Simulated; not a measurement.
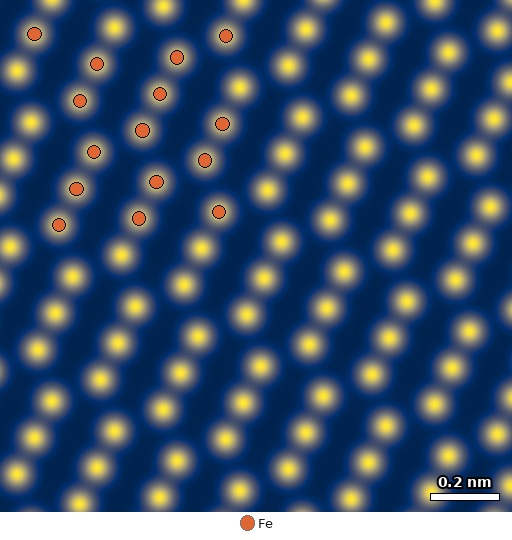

Z-contrast image of Fe (P6/mmm, No. 191) along [101]. Simulated incoherent Z contrast: every atom adds Z^1.8 spread by a probe of 0.69 Å full width; channelling and multiple scattering are left out. The probe carries 15 % of its weight in a tail 2.5 times as wide. Structure: the end point of a relaxation with DFT, r2SCAN, plane waves (500 eV) with PAW, scalar-relativistic; the starting structure was generated, so it need not be a known form of this composition.

Coloured dots in one corner mark the columns of the model.

> Describe what the image shows.

The columns repeat on a centred rectangular net of 2.08 × 7.29 Å (plane group c2mm). All columns are alike (Fe). The shortest distance between visible columns is 1.22 Å in projection. Along the beam the structure repeats every 4.84 Å (by the cell; the image doesn't show it).

The r2SCAN relaxation behind this (3 atoms in its input) needed 6.2 min of wall time on one thread of Intel Xeon Platinum 8259CL (Skylake/Cascade Lake). The host was shared, so the time is rough. The program was a development build.
